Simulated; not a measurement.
# Dielectric response of Ga2O3 (0001) films, part 2 of 5

How well do thin corundum Ga2O3 (0001) films screen a perpendicular field?

Plane-wave DFT, PBE, built-in PAW (set soft_1); PAW set soft_1 (the session's first sound run).

So far: Starting point; Relaxation, 15 atoms, units 3.

## (2) Relaxation, 15 atoms, units 3 (continued)

Running mean over 2.238 Å of the planar mean; the ramp of the sawtooth is left out. Table of electron's electrostatic potential energy less the highest filled level by z:

```
z (Å)  electron's electrostatic potential energy less the highest filled level (eV)
    3                                                                          6.82
    4                                                                          6.82
    5                                                                          6.82
    6                                                                          6.81
    7                                                                          6.79
    8                                                                          6.23
    9                                                                          1.98
   10                                                                        -0.630
   11                                                                         -1.12
   12                                                                        -0.795
   13                                                                         -1.06
   14                                                                        -0.758
   15                                                                          1.32
   16                                                                          5.93
   17                                                                          6.78
   18                                                                          6.81
   19                                                                          6.82
   20                                                                          6.82
   21                                                                          6.82
```

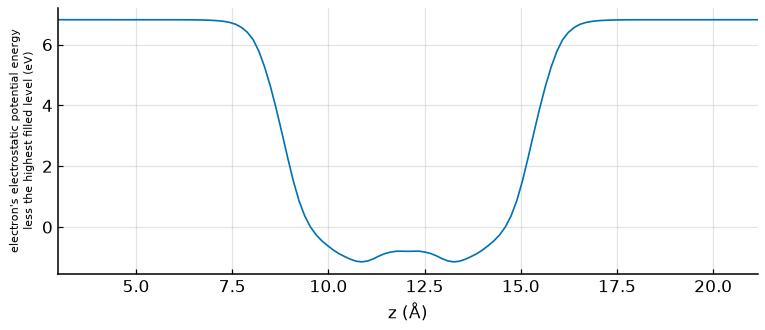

Electron's electrostatic potential energy less the highest filled level, plotted against z.

The relaxation took 7 steps and lowered the energy by 3.3 eV; the largest force on the free atoms ends at 0.0019 eV/Å.

The gap is 2.92 eV, with the valence edge 6.82 eV and the conduction edge 3.90 eV under the upper vacuum level.

## (3) Atoms held, 15 atoms, units 3, field 0.05 V/Å

A sawtooth potential applies the field, turning back in the middle of the vacuum. With the dipole correction the typed value is the field outside the slab. The induced dipole is small, so the SCF threshold is tight.

Contents of input.yaml:

```yaml
crystal:
  lattice:
    - [4.9799999995, 0.0, 0.0]
    - [-2.4899999998, 4.3128065104, 0.0]
    - [0.0, 0.0, 24.1330333333]
  atoms:
    - { symbol: Ga, position: [0.6666666667, 0.3333333333, 0.4024063388] }
    - { symbol: O, position: [0.3019678743, -0.0184263207, 0.404249006] }
    - { symbol: O, position: [0.0184263207, 0.3203941949, 0.404249006] }
    - { symbol: O, position: [0.6796058051, 0.6980321257, 0.404249006] }
    - { symbol: Ga, position: [0.3333333333, 0.6666666667, 0.4430766368] }
    - { symbol: Ga, position: [0.0, 0.0, 0.4560747288] }
    - { symbol: O, position: [0.016895279, 0.6666666431, 0.4999999912] }
    - { symbol: O, position: [0.3333333569, 0.3502286358, 0.4999999912] }
    - { symbol: O, position: [0.6497713642, 0.983104721, 0.4999999912] }
    - { symbol: Ga, position: [0.6666666667, 0.3333333333, 0.5439252773] }
    - { symbol: Ga, position: [0.3333333333, 0.6666666667, 0.5569233701] }
    - { symbol: O, position: [0.9870608558, 0.3517596501, 0.5957509905] }
    - { symbol: O, position: [0.6482403499, 0.6353012057, 0.5957509905] }
    - { symbol: O, position: [0.3646987943, 0.0129391442, 0.5957509905] }
    - { symbol: Ga, position: [0.0, 0.0, 0.5975936847] }
kpoints:
  mp_grid: { grid: [6, 6, 1] }
hamiltonian:
  xc: pbe
  pseudopotentials: { kind: paw, paw: { folder: soft_1 } }
scf:
  occupations: { method: fixed }
  convergence: { dr2_threshold: 1.0e-10 }
efield:
  axis: 3
  dipole_correction: true
  ramp_position: 0.97
  ramp_width: 0.06
  amplitude: 0.05
output:
  write_potential: true
  write_density: true
  volumetric_format: npy
```

On the command line:

```console
dft run input.yaml --threads 4 --pin off --max-ram 8192MiB --backend cpu --events-out ev --progress --plain --runs-dir out
```

Numbers of over 12 decimals in the logs are rounded to 6 here.

Output:

```text
[...]
Crystal: 15 atoms, lattice volume = 518.324 Å³
Basis set: ecut = 420 eV, 10131 PW (Γ)
Bands: 81, of which v1, the nominal top of the filled ones, is band 66 counted from 1 (65 counted from 0)
Symmetry: 3 space group operations
k-points: 8 of 36 (time reversal used)
[...]
SCF iter   1: F=—  HF=-27820.870837 eV  |F-HF|=—  |Δ(HF+E_count)|=         —  Δρ=1.00e-1  dr2=4.84e1  ethr=3.10e-3  p=0.043 e·Å  D=1.49e-2 V/Å  ΔV_dip=-0.36 eV  dr2_dipole=2.49e-4  V_vac-E_F(+/−)=12.05/11.31 eV  ⟨swp⟩=5.0  Hψ=2331  notcnv=0  defer=103
[...]
SCF iter  14: F=-27807.191190 eV  HF=-27807.191190 eV  |F-HF|=4.73e-11  |Δ(HF+E_count)|=  2.51e-10  Δρ=9.99e-8  dr2=2.84e-11  ethr=1.00e-12  p=0.032 e·Å  D=1.13e-2 V/Å  ΔV_dip=-0.27 eV  dr2_dipole=1.66e-14  V_vac-E_F(+/−)=7.21/6.38 eV  ⟨swp⟩=16.1  Hψ=3096  notcnv=0
SCF 1 converged in 14 iterations: F = -27807.191190 eV  dr2 = 2.84e-11
[...]
WARN: The output density's exchange-correlation potential varies sharply where the density is thin. Do not read a vacuum level from v_tot or v_xc, or from such a field of the output density. On a cell that repeats whose density bears no net charge and no dipole along the vacuum's axis use v_es (v_loc + v_h of the components); under efield.dipole_correction with no amplitude use v_es + v_field, which holds any externa [...]
SCF converged after 14 iterations
[...]
Free energy (F): -27807.191190 eV
[...]
Internal energy: -27807.191190 eV  (E = F + TS)
E sigma→0 (E₀):  -27807.191190 eV
Fermi energy:    -2.386547 eV
Dipole field:    D = 0.011339 V/Å  (p = 0.032481 e·Å, saw-weighted, corrected)
Work function:   not extracted (applied field tilts the vacuum); planar V_es + V_field profile in the machine report
[...]
--- Band table (eV; the first three rows and the last of 8) ---
  k-point 0: bands = [... 62 lower, -2.4742, -2.4742, -2.4235, -2.4235, 0.5310, 1.8162, 3.4493, 4.0782, ... 11 higher]
  k-point 1: bands = [... 62 lower, -2.6993, -2.5792, -2.4826, -2.4631, 1.1410, 2.1257, 3.6145, 4.2375, ... 11 higher]
  k-point 2: bands = [... 62 lower, -2.8171, -2.7340, -2.6361, -2.5811, 2.2353, 2.6311, 3.8460, 4.1700, ... 11 higher]
  k-point 7: bands = [... 62 lower, -2.8813, -2.5697, -2.5677, -2.5557, 2.8183, 2.8969, 4.1542, 4.1696, ... 11 higher]
```

The job ended after 19 s (4 threads of Intel Xeon Platinum 8259CL at 2.50GHz (Skylake/Cascade Lake), shared host; peak memory 1.2 GiB; 69 s of CPU time).

This step gave:

- gap on the k-mesh: 2.918 eV
- dipole along the normal: 0.03248 e·Å

The dipole is 0.0325 e·Å, and the gap on the mesh 2.918 eV.

## (4) Atoms held, 15 atoms, units 3, field -0.05 V/Å

input.yaml, as its differences from that of step 3:

```diff
@@ -34,3 +34,3 @@
   ramp_width: 0.06
-  amplitude: 0.05
+  amplitude: -0.05
 output:
```

Output:

```text
[...]
Crystal: 15 atoms, lattice volume = 518.324 Å³
Basis set: ecut = 420 eV, 10131 PW (Γ)
Bands: 81, of which v1, the nominal top of the filled ones, is band 66 counted from 1 (65 counted from 0)
Symmetry: 3 space group operations
k-points: 8 of 36 (time reversal used)
[...]
k-point 0: bands = [... 62 lower, -2.4742, -2.4742, -2.4235, -2.4235, 0.5310, 1.8162, 3.4493, 4.0784, ... 11 higher]
  k-point 1: bands = [... 62 lower, -2.6993, -2.5792, -2.4826, -2.4631, 1.1410, 2.1257, 3.6145, 4.2375, ... 11 higher]
  k-point 2: bands = [... 62 lower, -2.8171, -2.7340, -2.6361, -2.5811, 2.2353, 2.6311, 3.8460, 4.1700, ... 11 higher]
  k-point 7: bands = [... 62 lower, -2.8813, -2.5697, -2.5677, -2.5557, 2.8183, 2.8969, 4.1542, 4.1696, ... 11 higher]
[key lines of the parts left out:]
SCF converged after 14 iterations
Free energy (F): -27807.191190 eV
Fermi energy:    -2.386547 eV
Dipole field:    D = -0.011339 V/Å  (p = -0.032479 e·Å, saw-weighted, corrected)
```

Run time: 18 s. Hardware: 4 threads; peak memory 1.2 GiB; 67 s of CPU time.

The dipole is -0.0325 e·Å, and the gap on the mesh 2.918 eV.

## (5) Response with the atoms held, 15 atoms, units 3

This step: plane-wave DFT, PBE, built-in PAW (set soft_1); response to a field along the normal, atoms held; PAW set soft_1.

The two fields give this film's response with the atoms held: the electronic part.

This step gave:

```
equivalent conductor thickness p/(ε₀AE) : 5.473 Å
distance between the outer atoms        : 4.710 Å
thickness                               : 6.715 Å
```

Local field over the applied field, running mean. From the potentials at -0.05 and 0.05 V/Å; running mean over 2.238 Å, taken twice. Local field over applied field against z:

```
z (Å)  local field over applied field
    6                           0.994
    8                           0.781
   10                           0.282
   12                           0.203
   14                           0.264
   16                           0.747
   18                           0.992
```

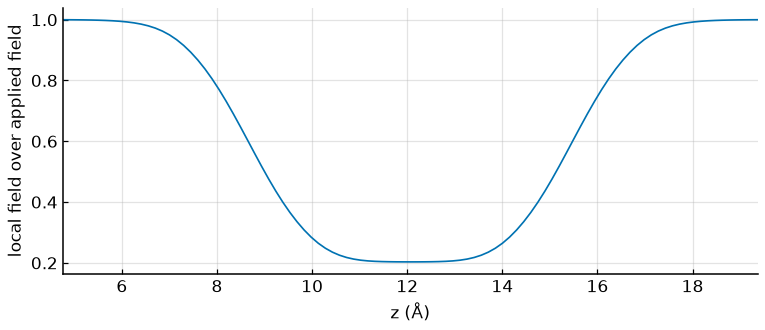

Local field over applied field against z.

The induced electron density oscillates, so the rows of the table below give means over windows of 1 Å about each position, cut where the curve ends. Its maxima inside the range that stand out by 2 % of the span (Å: e/Å³ per V/Å): 8.9: 0.00401, 9.8: 0.00109, 11.5: 0.00167, 12.2: 5.2e-4, 13.7: 0.00179, 14.6: -2.5e-4. Its minima: 9.5: 2.5e-4, 10.4: -0.00179, 11.9: -5.2e-4, 12.7: -0.00167, 14.3: -0.00109, 15.2: -0.00401.

Electrons, planar mean, per unit field. The induced electron density by z; means over each step:

```
z (Å)  induced electron density (e/Å³ per V/Å)
    5                                   1.2e-6
    6                                   1.3e-5
    7                                   1.5e-4
    8                                  0.00124
    9                                  0.00302
   10                                  -6.2e-5
   11                                   1.3e-4
   12                                   1.7e-4
   13                                  -5.0e-4
   14                                   3.3e-4
   15                                 -0.00268
   16                                 -0.00157
   17                                  -2.1e-4
   18                                  -1.9e-5
   19                                  -1.6e-6
```

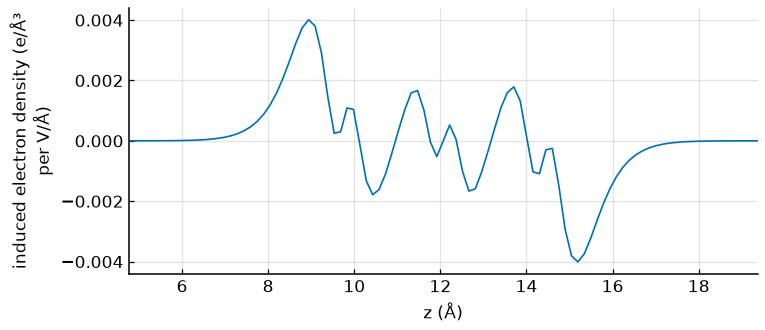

Induced electron density against z.

By hand: between -0.05 and 0.05 V/Å the dipole changes by 0.06496 e·Å, a slope of 0.6496 e·Å²/V. A perfect conductor of thickness t has p = ε₀AEt, so t = 180.95 × 0.6496 / 21.478 = 5.47 Å (e/ε₀ = 180.95 V·Å, A in Å²).

The induced dipole is that of a conductor 5.47 Å thick.

## (6) Relaxing in the field, 15 atoms, field 0.05 V/Å

This step: plane-wave DFT, PBE, built-in PAW (set soft_1); PAW set soft_1.

Now the atoms may follow the field. A weak field makes forces of meV/Å to tens of meV/Å, so the force tolerance is set well below the usual one.

input.yaml, as its differences from that of step 4:

```diff
@@ -34,3 +34,6 @@
   ramp_width: 0.06
-  amplitude: -0.05
+  amplitude: 0.05
+relax:
+  f_tol: 0.0006
+  max_steps: 70
 output:
```

Output:

```text
[...]
Crystal: 15 atoms, lattice volume = 518.324 Å³
Basis set: ecut = 420 eV, 10131 PW (Γ), exchange–correlation on 72×72×324 points (8 copies of the dense FFT grid, shifted against one another)
Bands: 81, of which v1, the nominal top of the filled ones, is band 66 counted from 1 (65 counted from 0)
Symmetry: 3 space group operations
k-points: 8 of 36 (time reversal used)
[...]
SCF iter   1: F=—  HF=-27820.869885 eV  |F-HF|=—  |Δ(HF+E_count)|=         —  Δρ=1.00e-1  dr2=4.84e1  ethr=3.10e-3  p=0.043 e·Å  D=1.49e-2 V/Å  ΔV_dip=-0.36 eV  dr2_dipole=2.47e-4  V_vac-E_F(+/−)=12.05/11.31 eV  ⟨swp⟩=5.0  Hψ=2203  notcnv=0  defer=103
[...]
SCF iter  14: F=-27807.191034 eV  HF=-27807.191034 eV  |F-HF|=1.09e-10  |Δ(HF+E_count)|=  1.67e-10  Δρ=1.21e-7  dr2=3.32e-11  ethr=1.00e-12  p=0.032 e·Å  D=1.13e-2 V/Å  ΔV_dip=-0.27 eV  dr2_dipole=3.12e-14  V_vac-E_F(+/−)=7.21/6.38 eV  ⟨swp⟩=6.1  Hψ=4038  notcnv=0
SCF 1 converged in 14 iterations: F = -27807.191034 eV  dr2 = 3.32e-11
[...]
relax step   1: F+E_penalty+E_count = -27807.19103377 eV  Δ(F+E_penalty+E_count) = +0.000e0 eV  max|allowed force component| = 3.625e-2 eV/Å  Δτ_max = 0.0000 Å  (14 SCF iters, accepted)
[...]
SCF iter   9: F=-27807.191306 eV  HF=-27807.191306 eV  |F-HF|=6.91e-11  |Δ(HF+E_count)|=  1.27e-10  Δρ=5.83e-8  dr2=8.24e-12  ethr=1.00e-12  p=0.043 e·Å  D=1.51e-2 V/Å  ΔV_dip=-0.37 eV  dr2_dipole=3.18e-14  V_vac-E_F(+/−)=7.17/6.43 eV  ⟨swp⟩=7.0  Hψ=3687  notcnv=0
SCF 2 converged in 9 iterations: F = -27807.191306 eV  dr2 = 8.24e-12
[...]
relax step   2: F+E_penalty+E_count = -27807.19130585 eV  Δ(F+E_penalty+E_count) = -2.721e-4 eV  max|allowed force component| = 5.719e-3 eV/Å  Δτ_max = 0.0068 Å  (9 SCF iters, accepted)
SCF iter   1: F=—  HF=-27807.191267 eV  |F-HF|=—  |Δ(HF+E_count)|=         —  Δρ=5.33e-5  dr2=1.20e-5  ethr=1.15e-7  p=0.043 e·Å  D=1.51e-2 V/Å  ΔV_dip=-0.37 eV  dr2_dipole=5.29e-7  V_vac-E_F(+/−)=7.17/6.43 eV  ⟨swp⟩=2.0  Hψ=1045  notcnv=0  defer=81
[...]
SCF iter   7: F=-27807.191317 eV  HF=-27807.191317 eV  |F-HF|=1.13e-10  |Δ(HF+E_count)|=  2.91e-11  Δρ=9.66e-8  dr2=1.77e-11  ethr=1.00e-12  p=0.044 e·Å  D=1.53e-2 V/Å  ΔV_dip=-0.37 eV  dr2_dipole=6.11e-14  V_vac-E_F(+/−)=7.17/6.43 eV  ⟨swp⟩=7.0  Hψ=3752  notcnv=0
SCF 3 converged in 7 iterations: F = -27807.191317 eV  dr2 = 1.77e-11
relax step   3: F+E_penalty+E_count = -27807.19131691 eV  Δ(F+E_penalty+E_count) = -1.106e-5 eV  max|allowed force component| = 4.536e-3 eV/Å  Δτ_max = 0.0006 Å  (7 SCF iters, accepted)
[...]
relax step   4: F+E_penalty+E_count = -27807.19131840 eV  Δ(F+E_penalty+E_count) = -1.493e-6 eV  max|allowed force component| = 3.943e-3 eV/Å  Δτ_max = 0.0001 Å  (5 SCF iters, accepted)
[...]
relax step   5: F+E_penalty+E_count = -27807.19127579 eV  Δ(F+E_penalty+E_count) = +4.261e-5 eV  max|allowed force component| = 1.310e-2 eV/Å  Δτ_max = 0.0032 Å  (8 SCF iters, rejected (line search))
[...]
relax step   6: F+E_penalty+E_count = -27807.19131970 eV  Δ(F+E_penalty+E_count) = -1.296e-6 eV  max|allowed force component| = 1.953e-3 eV/Å  Δτ_max = 0.0003 Å  (8 SCF iters, accepted)
[...]
relax step   7: F+E_penalty+E_count = -27807.19132010 eV  Δ(F+E_penalty+E_count) = -4.017e-7 eV  max|allowed force component| = 8.502e-4 eV/Å  Δτ_max = 0.0002 Å  (6 SCF iters, accepted)
[...]
relax step   8: F+E_penalty+E_count = -27807.19130708 eV  Δ(F+E_penalty+E_count) = +1.302e-5 eV  max|allowed force component| = 8.366e-3 eV/Å  Δτ_max = 0.0014 Å  (7 SCF iters, rejected (line search))
SCF iter   1: F=—  HF=-27807.191276 eV  |F-HF|=—  |Δ(HF+E_count)|=         —  Δρ=1.02e-4  dr2=3.78e-5  ethr=2.91e-7  p=0.041 e·Å  D=1.45e-2 V/Å  ΔV_dip=-0.35 eV  dr2_dipole=1.06e-5  V_vac-E_F(+/−)=7.18/6.42 eV  ⟨swp⟩=2.0  Hψ=1319  notcnv=0  defer=104
[...]
SCF iter   7: F=-27807.191320 eV  HF=-27807.191320 eV  |F-HF|=3.06e-10  |Δ(HF+E_count)|=  7.28e-11  Δρ=1.72e-7  dr2=7.67e-11  ethr=1.00e-12  p=0.044 e·Å  D=1.53e-2 V/Å  ΔV_dip=-0.37 eV  dr2_dipole=1.02e-12  V_vac-E_F(+/−)=7.17/6.43 eV  ⟨swp⟩=8.4  Hψ=4260  notcnv=0
SCF 9 converged in 7 iterations: F = -27807.191320 eV  dr2 = 7.67e-11
relax step   9: F+E_penalty+E_count = -27807.19132021 eV  Δ(F+E_penalty+E_count) = -1.088e-7 eV  max|allowed force component| = 1.112e-4 eV/Å  Δτ_max = 0.0001 Å  (7 SCF iters, accepted)
NSCF: frozen V_eff on 8 k-points
the band table was solved once a step of the walk had ended and its energy, with any forces and stress, was formed, with the checks that follow a solve (3922 applications of the Hamiltonian). They found nothing against the state; the energy, forces and stress were not computed again (output.eigenvalues in the input reference)
[...]
SCF converged after 7 iterations
[...]
Free energy (F): -27807.191320 eV
[...]
Internal energy: -27807.191320 eV  (E = F + TS)
E sigma→0 (E₀):  -27807.191320 eV
Fermi energy:    -2.385655 eV
Dipole field:    D = 0.015316 V/Å  (p = 0.043871 e·Å, saw-weighted, corrected)
Work function:   not extracted (applied field tilts the vacuum); planar V_es + V_field profile in the machine report
[...]
--- Forces (eV/Å), atoms counted from 1 ---
  atom   1  Ga     0.00000000     0.00000000     0.00003393
  atom   2  O      0.00003743     0.00002446     0.00001613
  atom   3  O     -0.00003989     0.00002019     0.00001613
  atom   4  O      0.00000246    -0.00004464     0.00001613
  atom   5  Ga    -0.00000000     0.00000000    -0.00000627
  atom   6  Ga     0.00000000     0.00000000     0.00011055
  atom   7  O     -0.00001793     0.00000440    -0.00007687
  atom   8  O      0.00000516    -0.00001773    -0.00007687
  atom   9  O      0.00001277     0.00001333    -0.00007687
  atom  10  Ga     0.00000000     0.00000000    -0.00000300
  atom  11  Ga     0.00000000    -0.00000000     0.00004689
  atom  12  O     -0.00005515     0.00005665     0.00001308
  atom  13  O     -0.00002149    -0.00007609     0.00001308
  atom  14  O      0.00007664     0.00001944     0.00001308
  atom  15  Ga     0.00000000     0.00000000    -0.00004941
  max |Σ_I F_I| component: 1.03e-5 eV/Å
--- Band table (eV; the first three rows and the last of 8) ---
  k-point 0: bands = [... 62 lower, -2.4717, -2.4717, -2.4264, -2.4264, 0.5321, 1.8154, 3.4511, 4.1047, ... 11 higher]
  k-point 1: bands = [... 62 lower, -2.6982, -2.5756, -2.4804, -2.4652, 1.1423, 2.1245, 3.6157, 4.2458, ... 11 higher]
  k-point 2: bands = [... 62 lower, -2.8155, -2.7328, -2.6343, -2.5807, 2.2381, 2.6272, 3.8465, 4.1726, ... 11 higher]
  k-point 7: bands = [... 62 lower, -2.8845, -2.5663, -2.5627, -2.5600, 2.8381, 2.8744, 4.1521, 4.1778, ... 11 higher]
--- Relaxed structure (9 steps of the walk, 7 accepted, 0 SCFs on fresh bases) ---
  F+E_penalty+E_count = -27807.19132021 eV   max|allowed force component| = 1.112e-4 eV/Å
  atoms:
    - { symbol: Ga, position: [0.666667, 0.333333, 0.402660] }
    - { symbol: O, position: [0.301897, -0.018431, 0.404209] }
    - { symbol: O, position: [0.018431, 0.320328, 0.404209] }
    - { symbol: O, position: [0.679672, 0.698103, 0.404209] }
    - { symbol: Ga, position: [0.333333, 0.666667, 0.443032] }
[...]
- { symbol: O, position: [0.016782, 0.666417, 0.499929] }
    - { symbol: O, position: [0.333583, 0.350364, 0.499929] }
    - { symbol: O, position: [0.649636, 0.983218, 0.499929] }
    - { symbol: Ga, position: [0.666667, 0.333333, 0.543940] }
    - { symbol: Ga, position: [0.333333, 0.666667, 0.556863] }
    - { symbol: O, position: [0.987130, 0.351737, 0.595704] }
    - { symbol: O, position: [0.648263, 0.635393, 0.595704] }
    - { symbol: O, position: [0.364607, 0.012870, 0.595704] }
[...]
```

Elapsed: 83 s, on 4 threads; peak memory 1.2 GiB.

The steps of the relaxation:

```
step  energy less that of the first step (eV)  largest force component (eV/Å)
   1                                   0.0000                          0.0363
   2                                  -0.0003                          0.0057
   3                                  -0.0003                          0.0045
   4                                  -0.0003                          0.0039
   5                                  -0.0002                          0.0131
   6                                  -0.0003                          0.0020
   7                                  -0.0003                          0.0008
   8                                  -0.0003                          0.0084
   9                                  -0.0003                          0.0001
```

Relaxation steps 5, 8 were tried and not accepted.

Forces are held to the 3 operations that the run works with; a distortion that breaks them can't arise in this run.

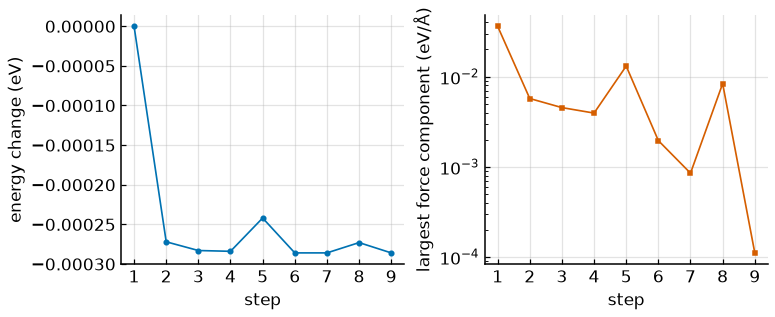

Energy and largest force along the relaxation.

The relaxed structure:

```cif
data_structure
_symmetry_space_group_name_H-M 'P 1'
_symmetry_Int_Tables_number 1
_cell_length_a 4.9800
_cell_length_b 4.9800
_cell_length_c 24.1330
_cell_angle_alpha 90.000
_cell_angle_beta 90.000
_cell_angle_gamma 120.000
_cell_volume 518.32
loop_
_atom_site_label
_atom_site_type_symbol
_atom_site_fract_x
_atom_site_fract_y
_atom_site_fract_z
_atom_site_occupancy
Ga1 Ga 0.66667 0.33333 0.40266 1
O2 O 0.30190 0.98157 0.40421 1
O3 O 0.01843 0.32033 0.40421 1
O4 O 0.67967 0.69810 0.40421 1
Ga5 Ga 0.33333 0.66667 0.44303 1
Ga6 Ga 0.00000 0.00000 0.45609 1
O7 O 0.01678 0.66642 0.49993 1
O8 O 0.33358 0.35036 0.49993 1
O9 O 0.64964 0.98322 0.49993 1
Ga10 Ga 0.66667 0.33333 0.54394 1
Ga11 Ga 0.33333 0.66667 0.55686 1
O12 O 0.98713 0.35174 0.59570 1
O13 O 0.64826 0.63539 0.59570 1
O14 O 0.36461 0.01287 0.59570 1
Ga15 Ga 0.00000 0.00000 0.59789 1
```

Numbers from this step:

```yaml
dipole_along_the_normal: 0.04387 e·Å
```

The relaxation took 9 steps and lowered the energy by 2.9e-4 eV; the largest force on the free atoms ends at 1.1e-4 eV/Å.

The dipole is 0.0439 e·Å, and the gap on the mesh 2.918 eV.

(Part 2 of 5 ends here.)

[Logs are printed without paths, hosts, clocks, repeated set-up lines and the standing remarks that a program may print on its own settings, such as how far it seeks lower states.]

[Hosts, paths, dates, database ids (printed as entryN), source tags and the programs' standing remarks are cut or masked in the printed files.]

[Maps of the electrostatic potential energy from the program leave out the sawtooth potential of an applied field or a dipole correction, so their vacuum need not be flat; planar profiles and work functions include it.]
